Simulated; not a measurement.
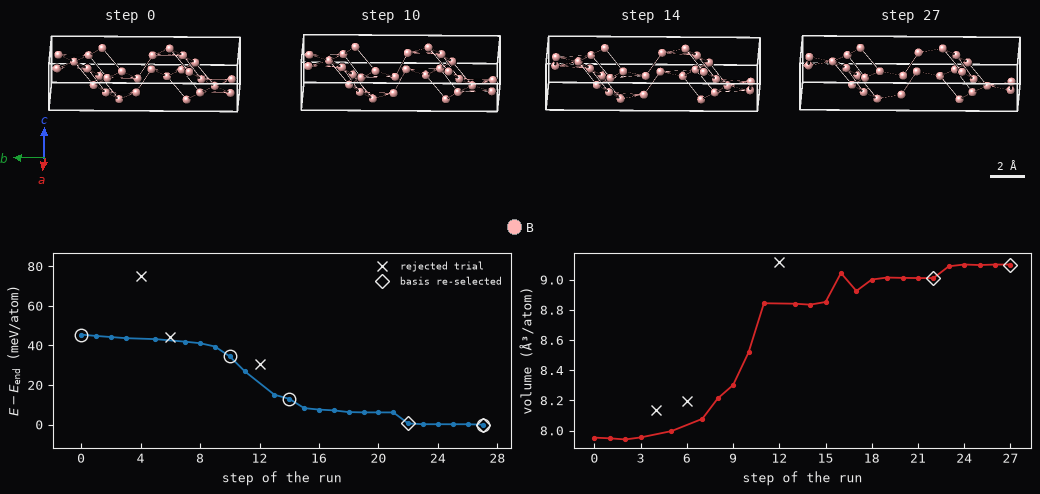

Frames of a relaxation of solid B (a generated structure, set up in Cmcm), marked on the history of the run. Style: ball-and-stick. Shown: the conventional cell (2 times the calculation's cell), from a free direction. Lengths and directions refer to the drawn axes.

Level of theory: DFT PBE, scalar-relativistic, plane waves, PAW. Set-up: plane-wave cutoff 420 eV; k-point mesh 8 × 8 × 14; occupations gaussian; smearing width 0.1 eV; no spin polarisation; cell and atoms relaxed; force threshold 0.01 eV/Å; at most 80 steps.

**Describe the path.**

After 22 accepted moves (27 points after the start) the energy has fallen by 45.5 meV per atom. Largest force component: 0.26 eV/Å at the start, 0.0021 eV/Å at the end. Pressure: −0.04 GPa at the start and 0.01 GPa at the end. The line search rejected the trial steps at points 4, 6, 12 of the run, counted from 0. The SCF was repeated twice at an unchanged geometry on a basis and grid sized afresh for the cell, which shifted the energy by 5.6 meV per atom at most. The largest moves relative to the cell, 0.55 Å, are those of B atoms. Cell: a 5.985 → 5.930 Å (−0.9 %), b 11.160 → 12.873 Å (+15.3 %), c 2.858 → 2.862 Å (+0.1 %). Volume +14.4 %. Among the contacts that change: B–B 2.966 → 1.844 Å, B–B 1.797 → 2.298 Å, B–B 1.770 → 1.683 Å, B–B 1.802 → 1.773 Å. Bond angles that change, for instance: B–B–B 113.8° → 66.4°, B–B–B 63.1° → 87.7°, B–B–B 177.0° → 154.2°. The space group stays Cmcm (No. 63). From step 0 to 10: B atoms move most (0.28 Å), volume +7.1 %, energy −11.0 meV per atom. From step 10 to 14: B atoms move most (0.29 Å), volume +3.7 %, energy −21.4 meV per atom. From step 14 to 27: B atoms move most (0.08 Å), volume +3.0 %, energy −13.0 meV per atom.

```tsv
step	E − E(0), meV/atom	largest force component, eV/Å	pressure, GPa	volume, Å³/atom	note
0	0.00	0.2619	-0.04	7.953	
1	-0.66	0.1720	0.03	7.949	
2	-1.22	0.0749	0.10	7.941	
3	-1.80	0.1182	0.32	7.954	
4	29.40	1.2051	1.71	8.138	rejected
5	-2.28	0.0817	-0.01	7.997	
6	-1.33	0.2895	-0.16	8.198	rejected
7	-3.57	0.0655	0.38	8.078	
8	-4.34	0.1000	-0.75	8.213	
9	-6.01	0.1106	0.01	8.302	
10	-11.02	0.1352	-0.25	8.518	
11	-18.50	0.4697	-0.20	8.844	
12	-14.84	1.0259	0.81	9.120	rejected
13	-30.39	0.2833	-1.24	8.841	
14	-32.45	0.5777	0.59	8.835	
15	-37.14	0.2653	0.91	8.853	
16	-37.89	0.2217	-1.71	9.045	
17	-38.30	0.2114	1.11	8.926	
18	-39.16	0.0908	0.35	9.002	
19	-39.30	0.0339	-0.05	9.015	
20	-39.31	0.0035	-0.02	9.013	
21	-39.32	0.0013	0.01	9.011	
22	-44.91	0.0131	0.59	9.011	same geometry, new basis
23	-45.28	0.0257	-0.05	9.090	
24	-45.28	0.0307	0.00	9.101	
25	-45.30	0.0048	0.04	9.098	
26	-45.29	0.0021	0.00	9.101	
27	-45.49	0.0021	0.01	9.101	same geometry, new basis
```

The PBE cell relaxation behind this (12 atoms in its input) took 7.1 min on one thread of Intel Xeon 6975P-C (Granite Rapids), with a peak memory of 0.72 GiB. Command: `dft run input.yaml --threads 1 --pin off --max-ram 2560MiB --backend cpu --events-out ev --progress --plain --runs-dir out`. The host was shared with other jobs. The program was a development build.
